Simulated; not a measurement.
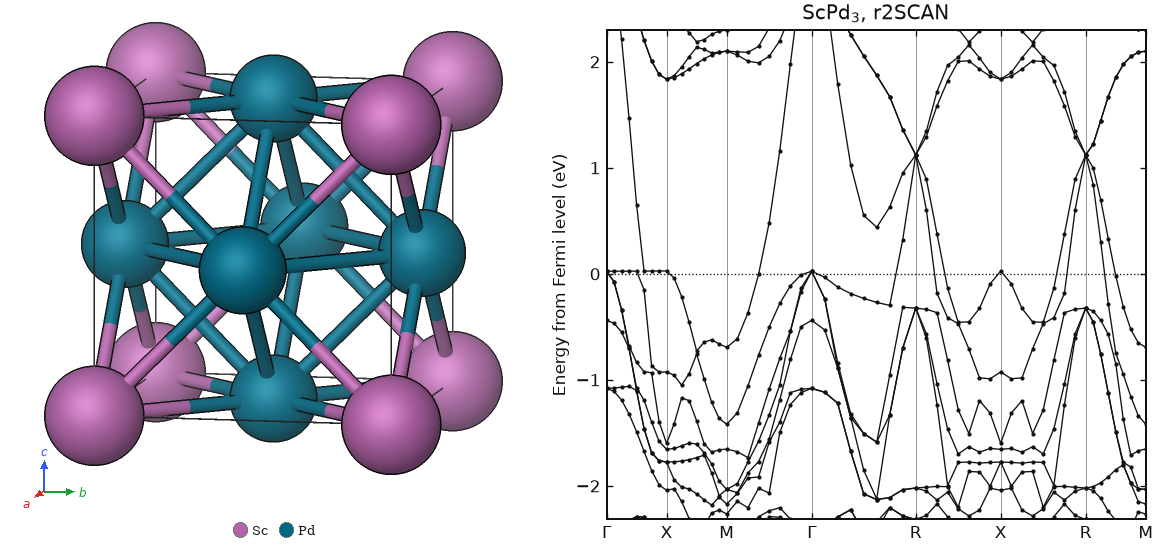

Band structure, beside the structure. Energies are counted from the Fermi level. The path runs straight from each named point to the next.

The input:

```
crystal:
  lattice:
    - [3.991788, 0.0, 0.0]
    - [0.0, 3.991788, 0.0]
    - [0.0, 0.0, 3.991788]
  atoms:
    - { symbol: Sc, position: [0.0, 0.0, 0.0] }
    - { symbol: Pd, position: [0.0, 0.5, 0.5] }
    - { symbol: Pd, position: [0.5, 0.0, 0.5] }
    - { symbol: Pd, position: [0.5, 0.5, 0.0] }
  symmetry: { tolerance: 0.0003 }
kpoints:
  mp_grid: { grid: [9, 9, 9], shift: [0, 0, 0] }
  band_path:
    path:
      - [0.0, 0.0, 0.0]
      - [0.0, 0.5, 0.0]
      - [0.5, 0.5, 0.0]
      - [0.0, 0.0, 0.0]
      - [0.5, 0.5, 0.5]
      - [0.0, 0.5, 0.0]
      - [0.5, 0.5, 0.5]
      - [0.5, 0.5, 0.0]
    npoints: 8
magnetization:
  spin_polarized: false
scf:
  occupations: { method: fermi_dirac }
  lower_state_search: "off"
  max_iter: 200
hamiltonian:
  pseudopotentials: { kind: paw }
  xc: r2scan
basis:
  ecutwfc: 500
  fft_grid_basis: typed
output:
  forces: true
  stress: true
  eigenvalues: true
  bader: true
  populations: true
  elf: true
  write_potential: true
  volumetric_format: npy
  dos:
    e_range: [-12, 8]
    de: 0.05
    projected: { site_lists: { Pd: [Pd], Sc: [Sc] } }
checkpoint:
  read: saved_state
```

> Metal, semiconductor or insulator?

A metal: bands cross the Fermi level along this path.

The structure was built from a prototype or by substitution, so it need not be a known phase.

Timing: the run behind this (4 atoms in its input) took 28 s of wall time on one thread (processor not recorded). The program was a development build.
